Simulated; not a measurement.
Input

```
crystal:
  lattice:
    - [3.58633, 0.0, 0.0]
    - [0.0, 3.58633, 0.0]
    - [0.0, 0.0, 2.80932]
  atoms:
    - { symbol: Ti, position: [0.0, 0.0, 0.0] }
    - { symbol: As, position: [0.5, 0.5, 0.0] }
hamiltonian:
  xc: b3lyp
  pseudopotentials: { kind: paw }
kpoints:
  mp_grid: { grid: [4, 4, 5] }
scf:
  occupations: { method: fermi_dirac, width: 0.05 }
output:
  forces: true
  stress: true
  eigenvalues: true
  write_density: true
  write_potential: true
  elf: true
  volumetric_format: npy
relax:
  f_tol: 0.01
  max_steps: 40
  cell: { stress_tol: 0.05 }
```

Below, planes, directions and counts refer to the conventional cell (a = 3.62 Å, b = 3.62 Å, c = 3.03 Å, α = 90.00°, β = 90.00°, γ = 90.00°).

The fields are those of the run's last geometry, not of the input's.

Space group P4/mmm; a generated structure, not necessarily the stable one.

These are results of Kohn-Sham DFT of a periodic cell, B3LYP, built-in PAW, not measurements.

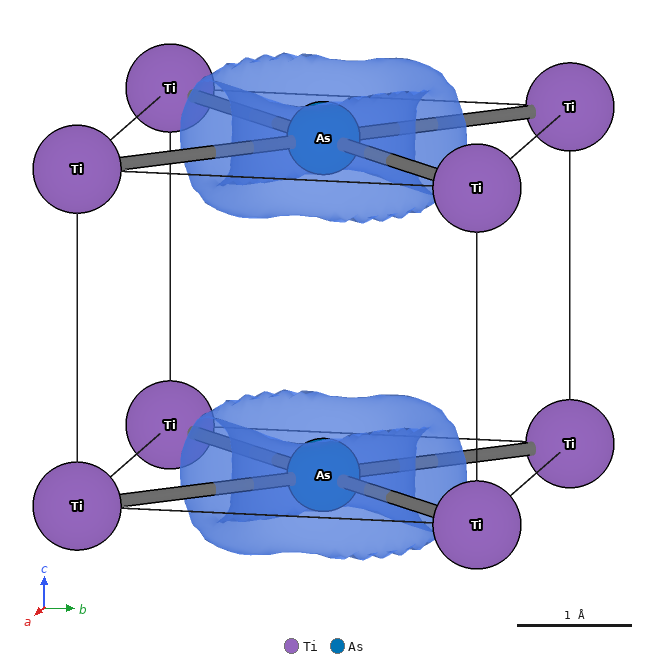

TiAs. Isosurface of the ELF at 0.7 (blue), seen slightly off an axis. Core shells and regions of very low density are left out. Sticks mark near contacts.

Core electrons are frozen (PAW), and the valence fields are smoothed inside the atomic spheres.

Q: What do the ELF domains correspond to?

A: The ELF exceeds this value in one region wrapped around As (its valence shell), counted in one cell of 2 atoms. Any copies at cell faces, edges or corners count once. Along the contacts the grid gives the following. Ti–As (2.56 Å): the ELF is about 0.55 at the midpoint.

A run of the B3LYP cell relaxation behind this (2 atoms in its input) took 2.5 min (wall time) on 2 threads of Intel Xeon Platinum 8259CL (Skylake/Cascade Lake), with a peak memory of 0.94 GiB. The command was `dft run input.yaml --threads 2 --pin off --max-ram 5632MiB --backend cpu --events-out ev --progress --plain --runs-dir out`. The host was shared, so the time is rough. The program was a development build.
